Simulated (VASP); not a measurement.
**Run report: CaTlCl$_{3}$, band-structure calculation**

CaTlCl$_{3}$ (5 atoms in the cell), computed with DFT, PBE, plane waves, PAW (VASP 6.6.1).

The structure was built on a prototype by a generator; it need not be a known phase. The geometry comes from this level: r2SCAN (a point of a series of strains).

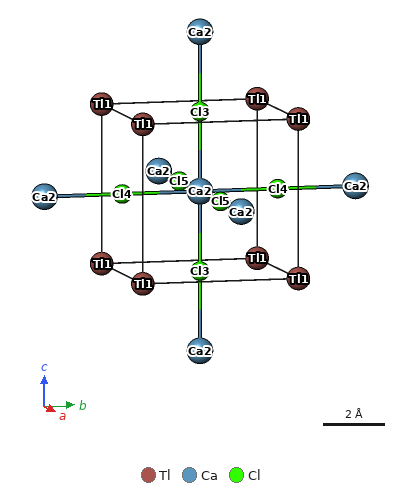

Figure 1. The structure (ball-and-stick view of the cell of the calculation, seen slightly off an axis; bonded neighbours outside the cell are drawn too; atoms are numbered from 1 in the order of the input).

**Summary**

- outcome: converged
- space group (tolerance 0.01 Å): Pm-3m (221)
- electrons treated: 44
- free energy: −18.7855 eV
- Fermi energy: 0.570 eV
- band gap: 4.00 eV
- pressure: 0.94 GPa
- largest force (length of the vector): under 0.001 eV/Å
- hardware: 1 CPU thread, shared host
- wall time: 97 s
- peak memory: 0.32 GiB

Spin–orbit coupling is left out, which matters for Tl.

**INCAR**
```
ENCUT = 520.000000
SIGMA = 0.020000
EDIFF = 1.00e-07
GGA = PE
PREC = Accurate
IBRION = -1
ISIF = 2
ISMEAR = -1
NBANDS = 30
NELM = 120
NSW = 0
LASPH = .TRUE.
LCHARG = .TRUE.
LELF = .TRUE.
LWAVE = .FALSE.
LREAL = .FALSE.
```

**KPOINTS**
```
KPOINTS created by Atomic Simulation Environment
0
Gamma
6 6 6
0 0 0
```

**KPOINTS_OPT**
```
special points
6
Reciprocal
0.0000000000 0.0000000000 0.0000000000 1
0.0000000000 0.5000000000 0.0000000000 1
0.5000000000 0.5000000000 0.0000000000 1
0.5000000000 0.5000000000 0.5000000000 1
0.0000000000 0.5000000000 0.5000000000 1
0.0000000000 0.0000000000 0.5000000000 1
```

**POSCAR**
```
Tl Ca Cl
 1.0000000000000000
     5.3350941567774841    0.0000000000000000   -0.0000000000000000
     0.0000000000000000    5.3350941567774841    0.0000000000000000
    -0.0000000000000000    0.0000000000000000    5.3350941567774841
 Tl  Ca  Cl
   1   1   3
Cartesian
  0.0000000000000000  0.0000000000000000  0.0000000000000000
  2.6675470783887421  2.6675470783887421  2.6675470783887421
  2.6675470783887421  2.6675470783887421 -0.0000000000000000
  2.6675470783887421  0.0000000000000000  2.6675470783887421
 -0.0000000000000000  2.6675470783887421  2.6675470783887421
```

Run as:
```bash
mpirun -np 1 vasp_std
```

**OSZICAR**
```
N       E                     dE             d eps       ncg     rms          rms(c)
DAV:   1     0.339275811457E+03    0.33928E+03   -0.20858E+04  1200   0.130E+03
DAV:   2     0.564541890857E+01   -0.33363E+03   -0.32413E+03  1530   0.313E+02
DAV:   3    -0.191286203851E+02   -0.24774E+02   -0.24639E+02  1724   0.781E+01
DAV:   4    -0.199087587217E+02   -0.78014E+00   -0.77872E+00  1958   0.122E+01
DAV:   5    -0.199342778945E+02   -0.25519E-01   -0.25518E-01  1752   0.130E+00    0.528E+00
DAV:   6    -0.190254709808E+02    0.90881E+00   -0.14351E+00  1320   0.478E+00    0.359E+00
DAV:   7    -0.188025987690E+02    0.22287E+00   -0.78302E-01  1466   0.353E+00    0.197E+00
DAV:   8    -0.187837471943E+02    0.18852E-01   -0.17222E-01  1468   0.192E+00    0.453E-01
DAV:   9    -0.187843029364E+02   -0.55574E-03   -0.17222E-02  1488   0.563E-01    0.217E-01
DAV:  10    -0.187854057895E+02   -0.11029E-02   -0.24820E-03  1460   0.310E-01    0.117E-01
DAV:  11    -0.187854560614E+02   -0.50272E-04   -0.42723E-04  1568   0.818E-02    0.230E-02
DAV:  12    -0.187854792352E+02   -0.23174E-04   -0.60194E-05  1436   0.386E-02    0.607E-03
DAV:  13    -0.187854823588E+02   -0.31236E-05   -0.78204E-06  1836   0.124E-02    0.247E-03
DAV:  14    -0.187854829959E+02   -0.63707E-06   -0.62149E-07  1332   0.360E-03    0.122E-03
DAV:  15    -0.187854830180E+02   -0.22088E-07   -0.20823E-07  1238   0.207E-03
   1 F= -.18785483E+02 E0= -.18785483E+02  d E =-.903543E-13
       N       E                     dE             ncg
DAV:   1     0.109684781299E+04   -0.56058E+04      360
DAV:   2    -0.820581504696E+03   -0.19174E+04      452
DAV:   3    -0.960313424893E+03   -0.13973E+03      528
DAV:   4    -0.964921720163E+03   -0.46083E+01      548
DAV:   5    -0.965106757720E+03   -0.18504E+00      570
DAV:   6    -0.965110610014E+03   -0.38523E-02      462
DAV:   7    -0.965110724553E+03   -0.11454E-03      576
DAV:   8    -0.965110727698E+03   -0.31451E-05      494
DAV:   9    -0.965110727820E+03   -0.12181E-06      416
DAV:  10    -0.965110727823E+03   -0.32255E-08      270
```

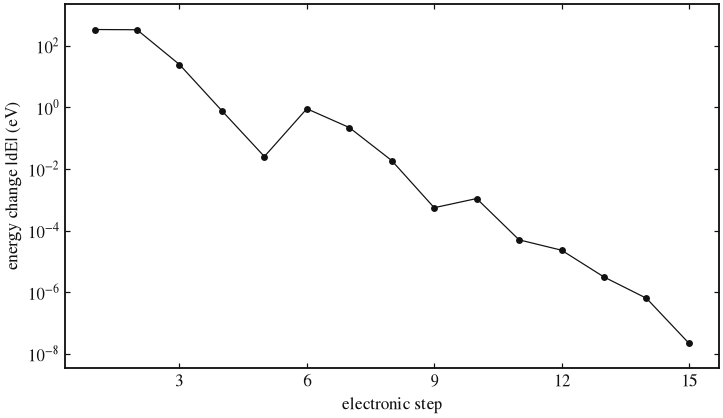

Figure 2. Convergence of the self-consistent field: energy change |dE| against the electronic step. It takes 15 electronic steps. The density is held fixed in the first few steps, and dE rises again when its update begins.

**Parts of OUTCAR**
```
k-points           NKPTS =     20   k-points in BZ     NKDIM =     20   number of bands    NBANDS=     30

   NELECT =      44.0000    total number of electrons

   dimension x,y,z NGX =    40 NGY =   40 NGZ =   40
   dimension x,y,z NGXF=    80 NGYF=   80 NGZF=   80

  energy-cutoff  :      520.00
  volume of cell :      151.85
      direct lattice vectors                 reciprocal lattice vectors
     5.335094157  0.000000000  0.000000000     0.187438116  0.000000000  0.000000000
     0.000000000  5.335094157  0.000000000     0.000000000  0.187438116  0.000000000
     0.000000000  0.000000000  5.335094157     0.000000000  0.000000000  0.187438116

 k-points in reciprocal lattice and weights: KPOINTS created by Atomic Simulation Env
   0.00000000  0.00000000  0.00000000       0.005
   0.16666667  0.00000000  0.00000000       0.028
   0.33333333  0.00000000  0.00000000       0.028
   0.50000000  0.00000000  0.00000000       0.014
   0.16666667  0.16666667  0.00000000       0.056
   0.33333333  0.16666667  0.00000000       0.111
   0.50000000  0.16666667  0.00000000       0.056
   0.33333333  0.33333333  0.00000000       0.056
   0.50000000  0.33333333  0.00000000       0.056
   0.50000000  0.50000000  0.00000000       0.014
   0.16666667  0.16666667  0.16666667       0.037
   0.33333333  0.16666667  0.16666667       0.111
   0.50000000  0.16666667  0.16666667       0.056
   0.33333333  0.33333333  0.16666667       0.111
   0.50000000  0.33333333  0.16666667       0.111
   0.50000000  0.50000000  0.16666667       0.028
   0.33333333  0.33333333  0.33333333       0.037
   0.50000000  0.33333333  0.33333333       0.056
   0.50000000  0.50000000  0.33333333       0.028
   0.50000000  0.50000000  0.50000000       0.005

 E-fermi :   0.5696

 k-point     1 :       0.0000    0.0000    0.0000
  band No.  band energies     occupation
      1     -37.9447      2.00000
      2     -19.0164      2.00000
      3     -19.0164      2.00000
      4     -19.0164      2.00000
      5     -12.9311      2.00000
      6     -12.5414      2.00000
      7     -12.5414      2.00000
      8      -9.3052      2.00000
      9      -9.3052      2.00000
     10      -9.3036      2.00000
     11      -9.3036      2.00000
     12      -9.3036      2.00000
     13      -3.1575      2.00000
     14      -1.7138      2.00000
     15      -1.7138      2.00000
     16      -1.7138      2.00000
     17      -0.5233      2.00000
     18      -0.5233      2.00000
     19      -0.5233      2.00000
     20      -0.3239      2.00000
     21      -0.3239      2.00000
     22      -0.3239      2.00000
     23       5.7864      0.00000
     24       5.7864      0.00000
     25       5.7864      0.00000
     26       5.9584      0.00000
     27       5.9584      0.00000
     28       5.9584      0.00000
     29       7.1730      0.00000
     30       7.1730      0.00000

 k-point     2 :       0.1667    0.0000    0.0000
  band No.  band energies     occupation
      1     -37.9446      2.00000
      2     -19.0278      2.00000
      3     -19.0163      2.00000
      4     -19.0163      2.00000
      5     -12.8951      2.00000
      6     -12.5399      2.00000
      7     -12.5306      2.00000
      8      -9.3069      2.00000
      9      -9.3047      2.00000
     10      -9.3047      2.00000
     11      -9.3038      2.00000
     12      -9.3036      2.00000
     13      -3.2585      2.00000
     14      -1.6642      2.00000
     15      -1.6594      2.00000
     16      -1.6594      2.00000
     17      -0.5849      2.00000
     18      -0.5849      2.00000
     19      -0.5504      2.00000
     20      -0.4279      2.00000
     21      -0.3527      2.00000
     22      -0.3527      2.00000
     23       5.2639      0.00000
     24       5.6579      0.00000
     25       5.6579      0.00000
     26       5.8064      0.00000
     27       6.2092      0.00000
     28       6.2092      0.00000
     29       7.1802      0.00000
     30       7.3637      0.00000

 k-point     3 :       0.3333    0.0000    0.0000
  band No.  band energies     occupation
      1     -37.9445      2.00000
      2     -19.0501      2.00000
      3     -19.0161      2.00000
      4     -19.0161      2.00000
      5     -12.8272      2.00000
      6     -12.5369      2.00000
      7     -12.5037      2.00000
      8      -9.3103      2.00000
      9      -9.3069      2.00000
     10      -9.3069      2.00000
     11      -9.3034      2.00000
     12      -9.3010      2.00000
     13      -3.4186      2.00000
     14      -1.7532      2.00000
     15      -1.5151      2.00000
     16      -1.5151      2.00000
     17      -0.7909      2.00000
     18      -0.7909      2.00000
     19      -0.6033      2.00000
     20      -0.4237      2.00000
     21      -0.3562      2.00000
     22      -0.3562      2.00000
     23       4.3761      0.00000
     24       5.4364      0.00000
     25       5.4364      0.00000
     26       5.8478      0.00000
     27       6.7628      0.00000
     28       6.7628      0.00000
     29       7.1906      0.00000
     30       7.5082      0.00000

 k-point     4 :       0.5000    0.0000    0.0000
  band No.  band energies     occupation
      1     -37.9444      2.00000
      2     -19.0612      2.00000
      3     -19.0160      2.00000
      4     -19.0160      2.00000
      5     -12.7960      2.00000
      6     -12.5353      2.00000
      7     -12.4869      2.00000
      8      -9.3120      2.00000
      9      -9.3080      2.00000
     10      -9.3080      2.00000
     11      -9.3034      2.00000
     12      -9.2996      2.00000
     13      -3.4842      2.00000
     14      -1.8667      2.00000
     15      -1.3985      2.00000
     16      -1.3985      2.00000
     17      -0.9452      2.00000
     18      -0.9452      2.00000
     19      -0.6291      2.00000
     20      -0.3480      2.00000
     21      -0.3480      2.00000
     22      -0.3360      2.00000
     23       4.0119      0.00000
     24       5.3337      0.00000
     25       5.3337      0.00000
     26       5.8692      0.00000
     27       7.0977      0.00000
     28       7.0977      0.00000
     29       7.1947      0.00000
     30       7.5528      0.00000

 k-point     5 :       0.1667    0.1667    0.0000
  band No.  band energies     occupation
      1     -37.9445      2.00000
      2     -19.0277      2.00000
      3     -19.0275      2.00000
      4     -19.0162      2.00000
      5     -12.8585      2.00000
      6     -12.5334      2.00000
      7     -12.5254      2.00000
      8      -9.3077      2.00000
      9      -9.3047      2.00000
     10      -9.3047      2.00000
     11      -9.3040      2.00000
     12      -9.3039      2.00000
     13      -3.3294      2.00000
     14      -1.6715      2.00000
     15      -1.6194      2.00000
     16      -1.6068      2.00000
     17      -0.7699      2.00000
     18      -0.6094      2.00000
     19      -0.5313      2.00000
     20      -0.4144      2.00000
     21      -0.4031      2.00000
     22      -0.3984      2.00000
     23       4.9750      0.00000
     24       5.5120      0.00000
     25       5.5479      0.00000
     26       6.0592      0.00000
     27       6.2195      0.00000
     28       6.3034      0.00000
     29       7.2673      0.00000
     30       7.6415      0.00000

 [... the levels of 14 k-points are left out ...]

 k-point    20 :       0.5000    0.5000    0.5000
  band No.  band energies     occupation
      1     -37.9439      2.00000
      2     -19.0600      2.00000
      3     -19.0600      2.00000
      4     -19.0600      2.00000
      5     -12.4751      2.00000
      6     -12.4751      2.00000
      7     -12.4751      2.00000
      8      -9.2992      2.00000
      9      -9.2992      2.00000
     10      -9.2970      2.00000
     11      -9.2970      2.00000
     12      -9.2970      2.00000
     13      -3.0626      2.00000
     14      -2.6552      2.00000
     15      -1.8694      2.00000
     16      -1.8694      2.00000
     17      -1.8694      2.00000
     18      -1.4031      2.00000
     19      -1.4031      2.00000
     20       0.0145      2.00000
     21       0.0145      2.00000
     22       0.0145      2.00000
     23       5.6768      0.00000
     24       5.6768      0.00000
     25       5.6768      0.00000
     26       7.7258      0.00000
     27       7.7258      0.00000
     28       7.7258      0.00000
     29       8.2408      0.00000
     30       8.2408      0.00000

  Total        0.8904492      0.8904492      0.8904492      0.0000000     -0.0000000     -0.0000000
  in kB        9.3949280      9.3949280      9.3949280      0.0000000     -0.0000000     -0.0000000
  external PRESSURE =       9.3949280 kB  Pullay stress =       0.0000000 kB

 POSITION                                       TOTAL-FORCE (eV/Angst)
 -----------------------------------------------------------------------------------
      0.00000      0.00000      0.00000         0.000000      0.000000      0.000000
      2.66755      2.66755      2.66755         0.000000      0.000000      0.000000
      2.66755      2.66755      0.00000         0.000000      0.000000      0.000000
      2.66755      0.00000      2.66755         0.000000      0.000000      0.000000
      0.00000      2.66755      2.66755         0.000000      0.000000      0.000000
 -----------------------------------------------------------------------------------
    total drift:                                0.000000      0.000000     -0.000000

  FREE ENERGIE OF THE ION-ELECTRON SYSTEM (eV)
  ---------------------------------------------------
  free  energy   TOTEN  =       -18.7854830180 eV

  energy  without entropy=      -18.7854830180  energy(sigma->0) =      -18.78548302
```

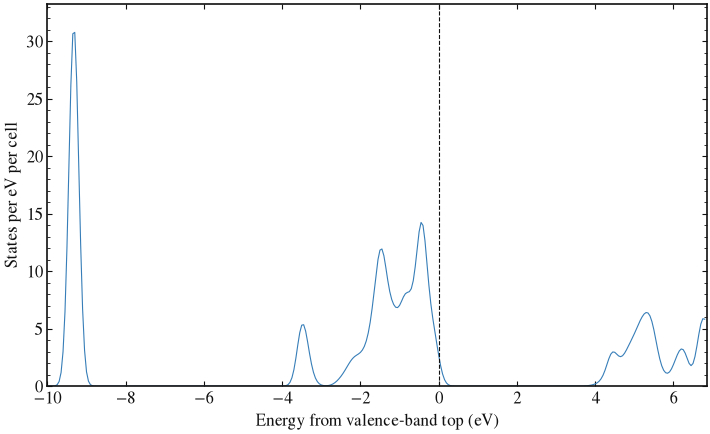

Figure 3. Density of states (the curve is built from the levels of the k mesh with Gaussians 0.3 eV wide, which also blur the band edges), with energies from the valence-band top. There is a gap of 4.00 eV on the k-point mesh. Small ripples come from the finite k-point mesh.

Hardware: one MPI rank of Intel Xeon Platinum 8488C. The machine was shared with other jobs.
